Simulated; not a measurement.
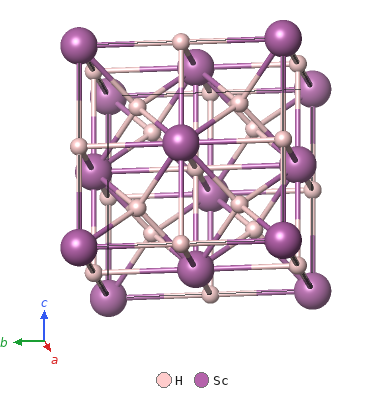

Shown here is a ball-and-stick view of the crystal, taken from a general direction. The drawn cell (a repeat of the simulation cell) is outlined; an atom on or near a face, edge or corner is repeated at each equivalent position.

ScH$_{3}$, a = 4.76 Å, b = 4.76 Å, c = 4.81 Å, α = 90.00°, β = 90.00°, γ = 90.00°.

Run with DFT PBE, scalar-relativistic, plane waves, PAW and these settings: a basis cut at 420 eV, k-points about 0.19 Å⁻¹ apart, Gaussian smearing of 0.05 eV, no spin polarisation.

**What does the calculation say: metal or gapped?**

No gap: in this calculation bands cross the Fermi level.

**Under what pressure is the structure?**

The computed pressure is -1.1 GPa (stretched: it would shrink).

Its origin is a structure type filled with these elements by a generator (whether the compound takes this form wasn't checked). The cell was then strained or its atoms displaced on purpose. A calculation with the program used it as input.

The PBE single point behind this (4 atoms in its input) took 1.5 s of wall time on 2 threads of Arm Neoverse V2, with a peak memory of 0.33 GiB. The host was shared, so the time is rough. The program was a development build.
